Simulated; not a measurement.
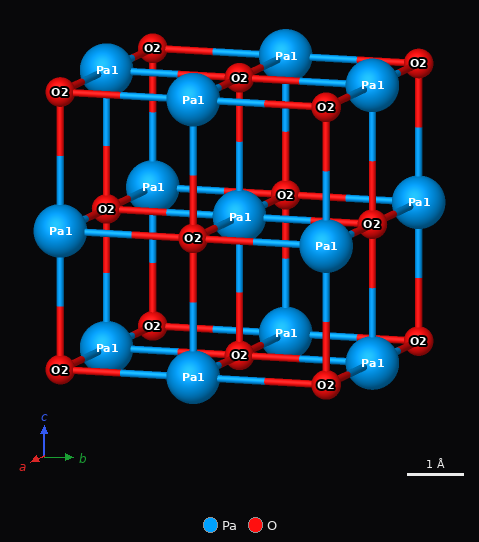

Figure 1. The input geometry of run 1 (ball-and-stick view of the cell 4 times as large as that of the calculation, set on its symmetry axes, seen slightly off an axis; atoms are numbered from 1 in the order of the input). Near neighbours in the crystal (not all of them lie inside the picture): Pa has 6 O at 2.52 Å; O has 6 Pa at 2.52 Å.

# What a change does: density-of-states calculation on PaO

System: PaO (2 atoms in the cell).
Method of run 1: DFT PBE+U, spin-orbit coupling, plane waves, PAW, Ueff = 3 eV on Pa f.

Text and figures count atoms from 1; the logs count them from 0 in places.

### The input, run 1
```yaml
crystal:
  lattice:
    - [0.0, 2.5180157553, 2.5180157553]
    - [2.5180157553, 0.0, 2.5180157553]
    - [2.5180157553, 2.5180157553, 0.0]
  atoms:
    - { symbol: Pa, position: [0.5, 0.5, 0.5], spin: 2.0, spin_axis: [1.0, 1.0, 1.0] }
    - { symbol: O, position: [0.0, 0.0, 0.0] }
basis:
  ecutwfc: 420
  ecutrho_ratio: 4
kpoints:
  mp_grid: { grid: [10, 10, 10] }
hamiltonian:
  xc: pbe
  hubbard: { sites: [{ species: Pa, l: f, u_eff: 3.0 }] }
scf:
  occupations: { method: gaussian, width: 0.05 }
  lower_state_search: "off"
output:
  forces: true
  stress: true
  eigenvalues: true
  populations: true
  hubbard: { sites: [{ species: Pa, l: f }] }
  dos: { projected: true, de: 0.02 }
magnetization:
  noncollinear: true
  spin_orbit: true
checkpoint:
  read: start.run
  write: ck
  compress: false
  write_wavefunctions: false
  write_every: 100000
```

Hardware: 2 threads of an x86-64 CPU, shared host.

### Output, shortened to warnings, some set-up lines, iterations and results (run 1)
```
Warning: output.stress: scf.convergence.dr2_threshold = 1e-7 eV (the SCF's general default) is looser than the 2e-10 eV advised for a printed stress (1e-10 eV for each atom of the cell: 2). What an SCF threshold leaves in a stress goes as its square root, and in the free energy as the threshold itself, and one threshold admits the most on a small cell: of the crystals measured, under no hybrid …
Basis set: ecut = 420 eV, 609 PW (Γ), exchange–correlation on 48×48×48 points (8 copies of the dense FFT grid, shifted against one another)
Symmetry: 6 space group operations + 6 with time reversal
k-points: 116 of 1000 (time reversal used)
Initial density: read from a saved state, or passed on in memory by an earlier SCF of this step, an earlier step, the calling program or the single point that the run made first
[...]
SCF iter   1: F=—  HF=-14294.784797 eV  |F-HF|=—  |Δ(HF+E_count)|=         —  Δρ=2.54e-3  dr2=2.12e-3  dr2_m=1.84e-4  ethr=1.10e-5  |M|=2.87e-2 ∫|m|=6.57e-1 μB  |m|>n=0.0e0 …
SCF iter   2: F=—  HF=-14294.784631 eV  |F-HF|=—  |Δ(HF+E_count)|=   1.65e-4  Δρ=1.05e-3  dr2=4.32e-4  dr2_m=1.38e-4  ethr=1.10e-5  |M|=3.45e-2 ∫|m|=6.57e-1 μB  |m|>n=0.0e0 …
SCF iter   3: F=—  HF=-14294.784845 eV  |F-HF|=—  |Δ(HF+E_count)|=   2.13e-4  Δρ=5.68e-4  dr2=6.53e-5  dr2_m=7.08e-5  ethr=2.28e-6  |M|=4.58e-2 ∫|m|=6.57e-1 μB  |m|>n=0.0e0 …
SCF iter   4: F=—  HF=-14294.785061 eV  |F-HF|=—  |Δ(HF+E_count)|=   2.17e-4  Δρ=2.67e-4  dr2=4.33e-6  dr2_m=1.56e-5  ethr=3.44e-7  |M|=6.41e-2 ∫|m|=6.58e-1 μB  |m|>n=0.0e0 …
SCF iter   5: F=—  HF=-14294.785152 eV  |F-HF|=—  |Δ(HF+E_count)|=   9.06e-5  Δρ=1.19e-4  dr2=2.48e-6  dr2_m=3.08e-6  ethr=2.28e-8  |M|=8.00e-2 ∫|m|=6.61e-1 μB  |m|>n=0.0e0 …
SCF iter   6: F=—  HF=-14294.785187 eV  |F-HF|=—  |Δ(HF+E_count)|=   3.47e-5  Δρ=5.76e-5  dr2=1.03e-6  dr2_m=6.97e-7  ethr=1.31e-8  |M|=8.95e-2 ∫|m|=6.63e-1 μB  |m|>n=0.0e0 …
SCF iter   7: F=—  HF=-14294.785194 eV  |F-HF|=—  |Δ(HF+E_count)|=   7.25e-6  Δρ=2.95e-5  dr2=2.83e-7  dr2_m=9.73e-8  ethr=5.44e-9  |M|=9.30e-2 ∫|m|=6.64e-1 μB  |m|>n=0.0e0 …
SCF iter   8: F=-14294.785194 eV  HF=-14294.785194 eV  |F-HF|=1.79e-8  |Δ(HF+E_count)|=   4.42e-7  Δρ=7.31e-6  dr2=1.61e-8  dr2_m=8.21e-9  ethr=5.26e-10  |M|=9.28e-2 …
SCF iter   9: F=-14294.785194 eV  HF=-14294.785194 eV  |F-HF|=6.44e-9  |Δ(HF+E_count)|=   4.08e-8  Δρ=2.44e-6  dr2=1.41e-9  dr2_m=1.30e-9  ethr=8.46e-11  |M|=9.25e-2 …
SCF iter  10: F=-14294.785194 eV  HF=-14294.785194 eV  |F-HF|=2.47e-9  |Δ(HF+E_count)|=   2.57e-8  Δρ=2.08e-6  dr2=1.07e-9  dr2_m=5.13e-10  ethr=7.41e-12  |M|=9.23e-2 …
SCF iter  11: F=-14294.785194 eV  HF=-14294.785194 eV  |F-HF|=5.98e-10  |Δ(HF+E_count)|=   1.90e-8  Δρ=2.67e-6  dr2=1.58e-9  dr2_m=1.25e-10  ethr=5.65e-12  |M|=9.23e-2 …
SCF 1 converged in 11 iterations: F = -14294.785194 eV  dr2 = 1.58e-9
SCF converged after 11 iterations
Magnetization: |M| = 0.0923 μB,  M = (-0.0533, -0.0533, -0.0533) μB
Absolute magnetization: 1.0202 μB (∫|m|, with the PAW one-centre terms)
  site 0: m = (-0.0281, -0.0281, -0.0281) μB, |m| = 0.0486 μB  (R = 1.04 Å)
  site 1: m = (-0.0029, -0.0029, -0.0029) μB, |m| = 0.0050 μB  (R = 1.04 Å)
Free energy (F): -14294.785194 eV
Harris-Foulkes:  -14294.785194 eV  (|F-HF|=5.98e-10)
Internal energy: -14294.783532 eV  (E = F + TS)
E sigma→0 (E₀):  -14294.784363 eV
Entropy (-TS):   -0.001662 eV (-0.831 meV/atom)
Fermi energy:    19.203858 eV
--- Per-component energies (eV) ---
  E_band       = 75.884732
  E_kinetic    = 423.978639
  E_local      = -563.410264  (includes V_loc(G=0)·N_el)
  E_nonlocal   = 241.955726
  E_hartree    = 193.452726
  E_xc         = -307.889607
  E_vxc        = -271.288301  (∫ρ·V_xc dr)
  E_hubbard    = 1.084531  (on-site DFT+U / exact-exchange correction)
  E_vhub       = -0.348134  (the Hubbard potential's part of the band-sum identity)
  E_paw        = -12697.182956  (= ΣΔE_a)
  E_vpaw       = -141.911522  (= ΣTr[D̂ρ^β])
  E_aug_tail   = 0.002425  (compensation charges beyond the density's cutoff)
  E_ewald      = -1586.774753
  E_smearing   = -0.001662  (= −TS)
  E_closure    = -0.000000  (closes the sum)
  Σ components = -14294.785194   (vs F -14294.785194, Δ=0.00e0)
--- Hubbard shell moments (per corrected site; Tr N, ν in electrons; μ in μ_B) ---
  shell 0: Tr N=1.6781  μ_S=(-0.0384, -0.0384, -0.0384)  μ_L=(-0.2829, -0.2829, -0.2829)  μ=(-0.3213, -0.3213, -0.3213)  ν=0.6437 along (-0.577, -0.577, -0.577)
--- Forces (eV/Å), atoms counted from 1 ---
  atom   1  Pa     0.00000000    -0.00000000     0.00000000
  atom   2  O     -0.00000000    -0.00000000    -0.00000000
  max |Σ_I F_I| component: 4.05e-17 eV/Å
--- Stress (GPa, compression-positive) ---
        0.440117      -0.046565      -0.046565
       -0.046565       0.440117      -0.046565
       -0.046565      -0.046565       0.440117
  P = ⅓ Tr σ = 0.4401 GPa (4.401 kbar)
Occupation matrices written to [file]
--- Löwdin populations: 2 sites ---
  site symbol       q [e]
     0     Pa     12.5938
     1      O      6.3633
  spilling = 0.002260 (of n_electrons = 19.000000)
--- Occupation matrices: 1 shell (run DFT+U table (all-electron-ortho-atomic); ε = 2.74e-3) ---
  Pa0 f_5F: site group Oh (m-3m)
  Pa0 f_5F spinor Tr n = 1.6781  λ = 0.025 0.026 0.029 0.031 0.033 0.064 0.065 0.069 0.070 0.071 0.075 0.079 0.089 0.953  [5× z(x2-y2) 0.32 (T2u 0.96) G3/2u(0.80) | 2× z3 0.33 (T1u 1.00) E1/2u(0.98) | 3× xyz 0.23 (T1u 0.64) G3/2u(0.66) | xyz 0.25 (T1u 0.73) G3/2u(0.75) | z3 0.31 (T1u 0.94) …
[...]
```

Run 2 used a changed input.

### The two runs side by side

```tsv
quantity	run 1	run 2
outcome	converged	converged
free energy per atom (eV)	−7147.3926	−7147.3932
energy per atom, smearing taken to zero (eV)	−7147.3922	−7147.3927
gap on the mesh (eV)	0.00	0.00
net moment of the cell (μB)	0.09	0.16
absolute moment of the cell (μB)	1.02	1.02
pressure (GPa)	0.44	0.47
largest force (eV/Å)	0.000	0.000
irreducible k-points	116	102
plane waves at Γ	609	609
wall time (shared host)	32 s	32 s
```

Which change of the input explains these differences?

The change (lines with − go, lines with + come):
```diff
-    - { symbol: Pa, position: [0.5, 0.5, 0.5], spin: 2.0, spin_axis: [1.0, 1.0, 1.0] }
+    - { symbol: Pa, position: [0.5, 0.5, 0.5], spin: 2.0, spin_axis: [0.0, 0.0, 1.0] }
```

With the same functional and potentials, run 2 lies 0.6 meV per atom lower. The net moment of the cell goes from 0.09 to 0.16 μB. The irreducible k-points go from 116 to 102.

### Output, shortened to warnings, some set-up lines, iterations and results (run 2)
```
Warning: output.stress: scf.convergence.dr2_threshold = 1e-7 eV (the SCF's general default) is looser than the 2e-10 eV advised for a printed stress (1e-10 eV for each atom of the cell: 2). What an SCF threshold leaves in a stress goes as its square root, and in the free energy as the threshold itself, and one threshold admits the most on a small cell: of the crystals measured, under no hybrid …
Basis set: ecut = 420 eV, 609 PW (Γ), exchange–correlation on 48×48×48 points (8 copies of the dense FFT grid, shifted against one another)
Symmetry: 8 space group operations + 8 with time reversal
k-points: 102 of 1000 (time reversal used)
Initial density: read from a saved state, or passed on in memory by an earlier SCF of this step, an earlier step, the calling program or the single point that the run made first
[...]
SCF iter   1: F=—  HF=-14294.785766 eV  |F-HF|=—  |Δ(HF+E_count)|=         —  Δρ=2.53e-3  dr2=2.10e-3  dr2_m=2.16e-4  ethr=1.09e-5  |M|=9.78e-2 ∫|m|=6.50e-1 μB  |m|>n=0.0e0 …
SCF iter   2: F=—  HF=-14294.785644 eV  |F-HF|=—  |Δ(HF+E_count)|=   1.22e-4  Δρ=1.45e-3  dr2=4.44e-4  dr2_m=1.59e-4  ethr=1.09e-5  |M|=1.04e-1 ∫|m|=6.50e-1 μB  |m|>n=0.0e0 …
SCF iter   3: F=—  HF=-14294.785915 eV  |F-HF|=—  |Δ(HF+E_count)|=   2.71e-4  Δρ=1.01e-3  dr2=6.54e-5  dr2_m=7.59e-5  ethr=2.34e-6  |M|=1.16e-1 ∫|m|=6.52e-1 μB  |m|>n=0.0e0 …
SCF iter   4: F=—  HF=-14294.786161 eV  |F-HF|=—  |Δ(HF+E_count)|=   2.46e-4  Δρ=4.47e-4  dr2=4.78e-6  dr2_m=1.55e-5  ethr=3.44e-7  |M|=1.34e-1 ∫|m|=6.56e-1 μB  |m|>n=0.0e0 …
SCF iter   5: F=—  HF=-14294.786266 eV  |F-HF|=—  |Δ(HF+E_count)|=   1.05e-4  Δρ=1.95e-4  dr2=2.39e-6  dr2_m=3.09e-6  ethr=2.52e-8  |M|=1.49e-1 ∫|m|=6.61e-1 μB  |m|>n=0.0e0 …
SCF iter   6: F=—  HF=-14294.786308 eV  |F-HF|=—  |Δ(HF+E_count)|=   4.27e-5  Δρ=9.48e-5  dr2=1.01e-6  dr2_m=7.11e-7  ethr=1.26e-8  |M|=1.58e-1 ∫|m|=6.65e-1 μB  |m|>n=0.0e0 …
SCF iter   7: F=—  HF=-14294.786316 eV  |F-HF|=—  |Δ(HF+E_count)|=   7.98e-6  Δρ=3.50e-5  dr2=2.94e-7  dr2_m=9.60e-8  ethr=5.29e-9  |M|=1.61e-1 ∫|m|=6.66e-1 μB  |m|>n=0.0e0 …
SCF iter   8: F=-14294.786317 eV  HF=-14294.786317 eV  |F-HF|=6.98e-8  |Δ(HF+E_count)|=   6.36e-7  Δρ=1.20e-5  dr2=2.16e-8  dr2_m=1.31e-8  ethr=5.26e-10  |M|=1.61e-1 …
SCF iter   9: F=-14294.786317 eV  HF=-14294.786317 eV  |F-HF|=4.26e-8  |Δ(HF+E_count)|=   1.74e-7  Δρ=7.04e-6  dr2=2.23e-9  dr2_m=5.73e-9  ethr=1.13e-10  |M|=1.60e-1 …
SCF iter  10: F=-14294.786317 eV  HF=-14294.786317 eV  |F-HF|=1.03e-8  |Δ(HF+E_count)|=   2.45e-7  Δρ=5.03e-6  dr2=4.17e-9  dr2_m=2.83e-9  ethr=1.18e-11  |M|=1.60e-1 …
SCF iter  11: F=-14294.786317 eV  HF=-14294.786317 eV  |F-HF|=5.01e-9  |Δ(HF+E_count)|=   7.42e-8  Δρ=4.32e-6  dr2=2.51e-9  dr2_m=1.78e-9  ethr=1.18e-11  |M|=1.60e-1 …
SCF iter  12: F=-14294.786317 eV  HF=-14294.786317 eV  |F-HF|=3.81e-9  |Δ(HF+E_count)|=   1.91e-8  Δρ=3.61e-6  dr2=1.44e-9  dr2_m=1.26e-9  ethr=1.18e-11  |M|=1.60e-1 …
SCF iter  13: F=-14294.786318 eV  HF=-14294.786318 eV  |F-HF|=6.24e-10  |Δ(HF+E_count)|=   4.22e-8  Δρ=1.56e-6  dr2=5.08e-10  dr2_m=2.28e-10  ethr=7.56e-12  |M|=1.60e-1 …
SCF 1 converged in 13 iterations: F = -14294.786318 eV  dr2 = 5.08e-10
SCF converged after 13 iterations
Magnetization: |M| = 0.1595 μB,  M = (-0.0000, -0.0000, +0.1595) μB
Absolute magnetization: 1.0192 μB (∫|m|, with the PAW one-centre terms)
  site 0: m = (+0.0000, +0.0000, +0.0973) μB, |m| = 0.0973 μB  (R = 1.04 Å)
  site 1: m = (-0.0000, -0.0000, +0.0061) μB, |m| = 0.0061 μB  (R = 1.04 Å)
Free energy (F): -14294.786318 eV
Harris-Foulkes:  -14294.786318 eV  (|F-HF|=6.24e-10)
Internal energy: -14294.784636 eV  (E = F + TS)
E sigma→0 (E₀):  -14294.785477 eV
Entropy (-TS):   -0.001682 eV (-0.841 meV/atom)
Fermi energy:    19.202313 eV
--- Per-component energies (eV) ---
  E_band       = 75.884841
  E_kinetic    = 423.978457
  E_local      = -563.416131  (includes V_loc(G=0)·N_el)
  E_nonlocal   = 241.963872
  E_hartree    = 193.455219
  E_xc         = -307.889459
  E_vxc        = -271.288027  (∫ρ·V_xc dr)
  E_hubbard    = 1.083455  (on-site DFT+U / exact-exchange correction)
  E_vhub       = -0.349808  (the Hubbard potential's part of the band-sum identity)
  E_paw        = -12697.187719  (= ΣΔE_a)
  E_vpaw       = -141.916943  (= ΣTr[D̂ρ^β])
  E_aug_tail   = 0.002424  (compensation charges beyond the density's cutoff)
  E_ewald      = -1586.774753
  E_smearing   = -0.001682  (= −TS)
  E_closure    = 0.000000  (closes the sum)
  Σ components = -14294.786318   (vs F -14294.786318, Δ=0.00e0)
--- Hubbard shell moments (per corrected site; Tr N, ν in electrons; μ in μ_B) ---
  shell 0: Tr N=1.6778  μ_S=(+0.0000, -0.0000, +0.1231)  μ_L=(-0.0000, +0.0000, +0.3682)  μ=(-0.0000, +0.0000, +0.4914)  ν=0.6402 along (+0.000, +0.000, +1.000)
--- Forces (eV/Å), atoms counted from 1 ---
  atom   1  Pa    -0.00000000     0.00000000    -0.00000000
  atom   2  O      0.00000000     0.00000000     0.00000000
  max |Σ_I F_I| component: 4.16e-17 eV/Å
--- Stress (GPa, compression-positive) ---
        0.263240       0.000000      -0.000000
        0.000000       0.263240       0.000000
       -0.000000      -0.000000       0.894859
  P = ⅓ Tr σ = 0.4738 GPa (4.738 kbar)
Occupation matrices written to [file]
--- Löwdin populations: 2 sites ---
  site symbol       q [e]
     0     Pa     12.5937
     1      O      6.3633
  spilling = 0.002261 (of n_electrons = 19.000000)
--- Occupation matrices: 1 shell (run DFT+U table (all-electron-ortho-atomic); ε = 3.12e-3) ---
  Pa0 f_5F: site group Oh (m-3m)
  Pa0 f_5F spinor Tr n = 1.6778  λ = 0.025 0.026 0.028 0.032 0.033 0.064 0.065 0.068 0.070 0.070 0.078 0.079 0.087 0.953  [3× z(x2-y2) 0.31 (T2u 0.98) G3/2u(0.67) | 2× z(x2-y2) 0.35 (T2u 0.93) G3/2u(0.99) | 2× z3 0.25 (T1u 1.00) E1/2u(0.99) | 3× z3 0.26 (T1u 0.63) G3/2u(0.64) | 2× z3 0.31 (T1u …
[...]
```

For both runs: Warnings: the SCF threshold is looser than advised for the printed stress.
